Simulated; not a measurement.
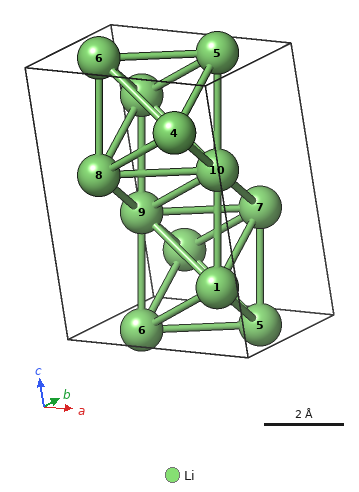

*The structure as given in the input (ball-and-stick view of the reduced cell, seen slightly off an axis; atoms are numbered from 1 in the order of the input).*

Near neighbours in the crystal (not all of them lie inside the picture): Li has 12 Li at 3.05 to 3.07 Å.

# Run report: Li, phonon calculation

- system: Li (10 atoms in the cell)
- method: DFT PBE, scalar-relativistic, plane waves, PAW, no spin polarisation

The structure was made by a generator, so it may or may not be a known phase. Figures and captions count atoms from 1; the log counts them from 0 in places.

**Log**
```
Warning: the atoms were moved onto the symmetric positions of the space group found under crystal.symmetry.tolerance 1.0e-5 (fractional; no operation is sought that the atoms, as they stand in a round, miss by more than twice it, and no atom is moved by as much as it), and the run uses the moved positions. Before a round's move an operation carried an atom to 5.23e-5 Å from where it should land, the largest such distance. Atom 0 (counting from 0) moved farthest, by 3.14e-5 Å; the longest move in fractions of the cell, of whichever atom, is 0.75 of the tolerance, in 1 round. To run the atoms as typed, lower crystal.symmetry.tolerance until the operations that they miss are no longer found, or set crystal.symmetry.detect: false (a key that needs symmetry detection or time reversal refuses this as the deck is read). The positions used, in the order of the run's atom list: position: [0.93413104914, 0.26586895085999995, 0.25]; position: [0.06586895085999997, 0.73413104914, 0.75]; position: [0.26586895085999995, 0.93413104914, 0.75]; position: [0.73413104914, 0.06586895085999997, 0.25]; position: [0.33413104914, 0.66586895086, 0.25]; position: [0.66586895086, 0.33413104914, 0.75]; position: [0.53413104914, 0.8658689508599999, 0.25]; position: [0.46586895085999996, 0.13413104913999999, 0.75]; position: [0.8658689508599999, 0.53413104914, 0.75]; position: [0.13413104913999999, 0.46586895085999996, 0.25];
band count auto-derived: 26 (N_el = 30.0; filled up to band 15; 25 by the electrons, moments and atoms)
zone centre: on kpoints.mp_grid the ground state, and the responses unless they are solved on pairs of k-points, stand on 105 of the mesh's 512 k-points, reduced under 4 symmetry operations, with k and −k counted as one. Each operation leaves every solved displacement unchanged or reverses it
Engine: dft, aarch64-unknown-linux-gnu
Pseudopotentials: kind: paw
Pseudopotential: Li, paw, valence charge 3, recommended cutoff 420 eV (normal), Li.paw
Functional definition: PBE
  parameter kappa = 0.804
  parameter beta = 0.06672455060314922
  exchange = pbe_x(kappa = kappa, mu = beta*pi^2/3)
  correlation = pbe_c(beta = beta)
Crystal: 10 atoms, lattice volume = 202.855 Å³
Basis set: ecut = 420 eV, 3969 PW (Γ), exchange–correlation on 120×120×72 points (8 copies of the dense FFT grid, shifted against one another)
Bands: 26, of which v1, the nominal top of the filled ones, is band 15 counted from 1 (14 counted from 0)
Symmetry: 40 space group operations
k-points: 105 of 512 (irreducible under 4 space group operations, time reversal used)
Non-local potential: Li, projectors of the file, l = 0: 3, l = 1: 2, l = 2: 1
PAW form: soft (Blöchl's): semilocal exchange-correlation on the pseudo side does not see the compensation charge
PAW one-centre angular grid: Li, 110 points (default); XC on 64 Gauss nodes
Initial density: superposition of atomic densities (neutral atoms: chi_scale 0, normalization atom), corrected by the library's trained network
Initial wavefunctions: pseudopotential atomic-orbital guess
Functional: x = pbe(κ = 0.804, μ = 0.2195149727645171), c = pbe(β = 0.06672455060314922)
SCF iter   1: F=—  HF=-2047.059076 eV  |F-HF|=—  |Δ(HF+E_count)|=         —  Δρ=1.84e-4  dr2=6.85e-5  ethr=1.77e-3  ⟨swp⟩=7.9  Hψ=13761  notcnv=0  defer=6
preconditioner: auto → Kerker (q_TF=auto, 1.984 Å⁻¹)  [metal: Δε(μ)=0.009 eV  Ē_g=4.188 eV  σ=0.150 eV  W_gap=0.01  n_scr=26 (ndim 8)  ℏωp=8.2 eV  f_vac=0.000  D(μ)=4.70/eV (n_scr^D=26)]
SCF iter   2: F=—  HF=-2047.058268 eV  |F-HF|=—  |Δ(HF+E_count)|=   8.08e-4  Δρ=1.15e-4  dr2=2.86e-5  ethr=2.28e-7  ⟨swp⟩=2.1  Hψ=5169  notcnv=0  defer=3
SCF iter   3: F=—  HF=-2047.058294 eV  |F-HF|=—  |Δ(HF+E_count)|=   2.66e-5  Δρ=2.14e-5  dr2=1.25e-6  ethr=9.55e-8  ⟨swp⟩=2.0  Hψ=3284  notcnv=0  defer=3
SCF iter   4: F=—  HF=-2047.058290 eV  |F-HF|=—  |Δ(HF+E_count)|=   4.82e-6  Δρ=1.00e-5  dr2=2.43e-7  ethr=4.17e-9  ⟨swp⟩=1.0  Hψ=2718  notcnv=0  defer=3
SCF iter   5: F=—  HF=-2047.058290 eV  |F-HF|=—  |Δ(HF+E_count)|=   5.92e-9  Δρ=1.33e-6  dr2=3.73e-9  ethr=8.11e-10  ⟨swp⟩=1.0  Hψ=2728  notcnv=0  defer=3
SCF iter   6: F=—  HF=-2047.058290 eV  |F-HF|=—  |Δ(HF+E_count)|=   2.12e-9  Δρ=3.72e-7  dr2=4.31e-10  ethr=1.24e-11  ⟨swp⟩=2.6  Hψ=3496  notcnv=0  defer=3
SCF iter   7: F=—  HF=-2047.058290 eV  |F-HF|=—  |Δ(HF+E_count)|=  4.41e-11  Δρ=7.44e-8  dr2=1.62e-11  ethr=1.44e-12  ⟨swp⟩=1.0  Hψ=2718  notcnv=0  defer=3
SCF iter   8: F=-2047.058290 eV  HF=-2047.058290 eV  |F-HF|=0.00e0  |Δ(HF+E_count)|=  4.32e-12  Δρ=1.37e-8  dr2=4.99e-13  ethr=1.00e-12  ⟨swp⟩=5.3  Hψ=8635  notcnv=0
SCF 1 converged in 8 iterations: F = -2047.058290 eV  dr2 = 4.99e-13
  greatest PAW one-centre occupation: 1.000 electrons in one spin orbital (limit 2), on the Li atom at site 9 (counted from 0), in its partial waves of l = 0
DFPT response loops at Γ: preconditioner auto → Kerker (q_TF=auto, 1.984 Å⁻¹) (partly filled bands, converged f_vac=0.000); β = 1.00, the filter's whole step (`scf.mixing.beta` (0.50) is not read by the response loops under this deck's `scf.mixing.preconditioner`; to damp them name `kerker` or `kerker_dos`, under which they read `scf.mixing.beta`, and type it under 1.00, their step now; both keys bind the ground state too); Broyden in place of MSR1
SCF converged after 8 iterations
Free energy (F): -2047.058290 eV
Harris-Foulkes:  -2047.058290 eV  (|F-HF|=0.00e0)
Internal energy: -2046.713850 eV  (E = F + TS)
E sigma→0 (E₀):  -2046.886070 eV
Entropy (-TS):   -0.344440 eV (-34.444 meV/atom)
Fermi energy:    1.007478 eV
--- Per-component energies (eV) ---
  E_band       = -913.113145
  E_kinetic    = 212.187456
  E_local      = -1322.012848  (includes V_loc(G=0)·N_el)
  E_nonlocal   = -332.461159
  E_hartree    = 392.572083
  E_xc         = -100.672753
  E_vxc        = -129.591732  (∫ρ·V_xc dr)
  E_paw        = -210.115343  (= ΣΔE_a)
  E_vpaw       = -126.379113  (= ΣTr[D̂ρ^β])
  E_aug_tail   = 0.000083  (compensation charges beyond the density's cutoff)
  E_ewald      = -686.211370
  E_smearing   = -0.344440  (= −TS)
  E_closure    = -0.000000  (closes the sum)
  Σ components = -2047.058290   (vs F -2047.058290, Δ=0.00e0)
--- Band table (eV; the first three rows and the last of 105) ---
  k-point 0: bands = ["-45.4959", "-45.4821", "-45.4821", "-45.4781", "-45.4758", "-45.4758", "-45.4726", "-45.4726", "-45.4724", "-45.4724", "-2.5521", "-0.6222", "-0.6222", "0.9899", "1.5310", "1.5310", "2.4980", "2.4980", "3.5037", "3.5037", "3.9010", "4.3285", "4.3285", "5.3520", "5.3520", "6.3171"]
  k-point 1: bands = ["-45.4952", "-45.4818", "-45.4818", "-45.4788", "-45.4757", "-45.4757", "-45.4730", "-45.4730", "-45.4726", "-45.4726", "-2.4825", "-0.5522", "-0.5522", "0.6122", "1.5959", "1.5959", "2.5043", "2.5043", "2.7894", "2.7894", "4.4453", "5.1101", "5.1101", "5.1535", "5.1535", "6.2818"]
  k-point 2: bands = ["-45.4933", "-45.4807", "-45.4807", "-45.4807", "-45.4753", "-45.4753", "-45.4740", "-45.4740", "-45.4729", "-45.4729", "-2.2734", "-0.3418", "-0.3418", "-0.1103", "1.7808", "1.7808", "1.9039", "1.9039", "2.5105", "2.5105", "4.7290", "4.7290", "5.3862", "5.3862", "5.6654", "6.3445"]
  k-point 104: bands = ["-45.4838", "-45.4838", "-45.4838", "-45.4838", "-45.4751", "-45.4751", "-45.4737", "-45.4737", "-45.4737", "-45.4737", "-0.9474", "-0.9474", "-0.9474", "-0.9474", "1.6919", "1.6919", "2.6826", "2.6826", "2.6826", "2.6826", "4.3021", "4.3021", "4.3021", "4.3021", "4.5025", "4.5025"]
--- Phonons (Γ-DFPT): 3 representative perturbations + reference, on 105 of 512 k-points (Σ response iterations 9) ---
  k mesh reduced under 4 symmetry operations, with k and −k counted as one. Each operation leaves every solved displacement unchanged or reverses it
  ASR residual: 1.169e-5 → 0.000e0 eV/Å²; symmetrization residual: 4.312e-8 eV/Å²
  ASR residual per site (eV/Å²): 1.17e-5 1.17e-5 1.17e-5 1.17e-5 1.17e-5 1.17e-5 1.17e-5 1.17e-5 1.17e-5 1.17e-5
  Γ frequencies (cm⁻¹): 0.00 0.00 0.00 122.55 124.88 146.62 146.62 175.49 175.49 210.16 210.16 210.21 210.21 212.83 212.83 256.18 256.18 266.45 266.45 277.74 277.74 292.97 292.97 295.15 295.15 296.90 296.90 301.91 301.91 314.82
  non-analytic LO–TO correction: not included (Born effective charges unavailable; polar crystals: no LO–TO splitting at Γ)
```

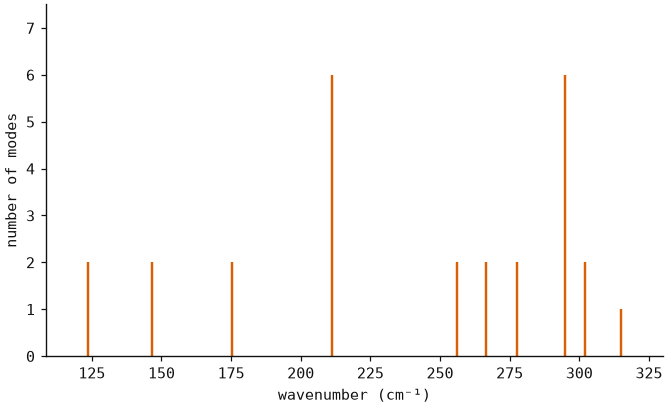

*Optical phonons at the zone centre (no LO–TO term); neighbouring modes closer than 3 cm⁻¹ are counted in one stick.*

27 modes from 123 to 315 cm⁻¹, none imaginary.

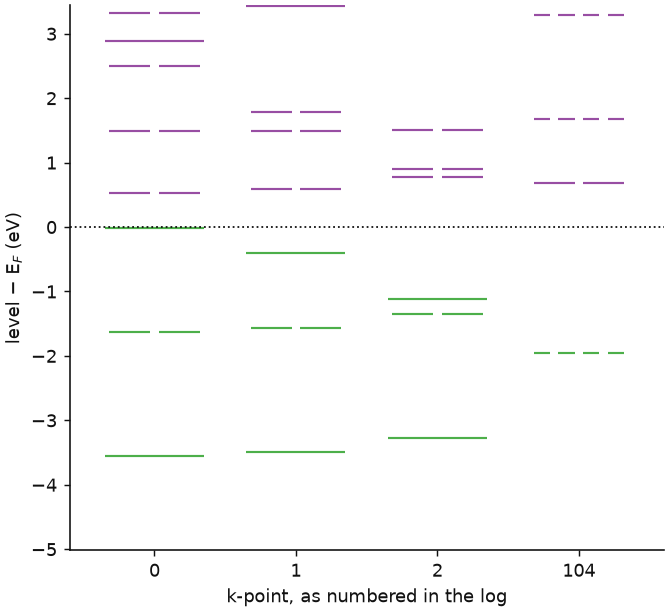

*Kohn–Sham levels near the Fermi level (dotted) at the few k-points that the log prints; levels within 0.02 eV of each other stand side by side.*

The system is metallic on the full mesh.

The run was set up as follows.

**Input**
```yaml
crystal:
  lattice:
    - [7.6348421876, -2.6521386727, 0.0]
    - [7.6348421876, 2.6521386727, 0.0]
    - [0.0, 0.0, 5.0091029353]
  atoms:
    - { symbol: Li, position: [0.934135341, 0.2658627583, 0.25] }
    - { symbol: Li, position: [0.065864659, 0.7341372417, 0.75] }
    - { symbol: Li, position: [0.2658627583, 0.934135341, 0.75] }
    - { symbol: Li, position: [0.7341372417, 0.065864659, 0.25] }
    - { symbol: Li, position: [0.3341285952, 0.6658714048, 0.25] }
    - { symbol: Li, position: [0.6658714048, 0.3341285952, 0.75] }
    - { symbol: Li, position: [0.5341267974, 0.8658727296, 0.25] }
    - { symbol: Li, position: [0.4658732026, 0.1341272704, 0.75] }
    - { symbol: Li, position: [0.8658727296, 0.5341267974, 0.75] }
    - { symbol: Li, position: [0.1341272704, 0.4658732026, 0.25] }
basis:
  ecutwfc: 420
kpoints:
  mp_grid: { grid: [8, 8, 8] }
hamiltonian:
  xc: pbe
scf:
  occupations: { method: fermi_dirac, width: 0.15 }
output:
  eigenvalues: true
phonons:
  method: dfpt
  eigenvectors: true
```

Command:
```bash
dft run input.yaml --threads 1 --pin off --max-ram 2560MiB --backend cpu --events-out ev --progress --plain --runs-dir out
```

**Key numbers**

- outcome: converged
- space group (tolerance 0.01 Å): Cmcm (63)
- electrons treated: 30
- free energy: −2047.0583 eV
- Fermi energy: 1.007 eV
- gap on the k-point mesh: none (metallic)
- hardware: 1 thread of Arm Neoverse V2, 24 GiB of memory available, shared host
- wall time: 3 min
- peak memory: 1.8 GiB

**Notes**

Results are sensitive to the k-point mesh. Warnings of the run: the structure was made exactly symmetric.
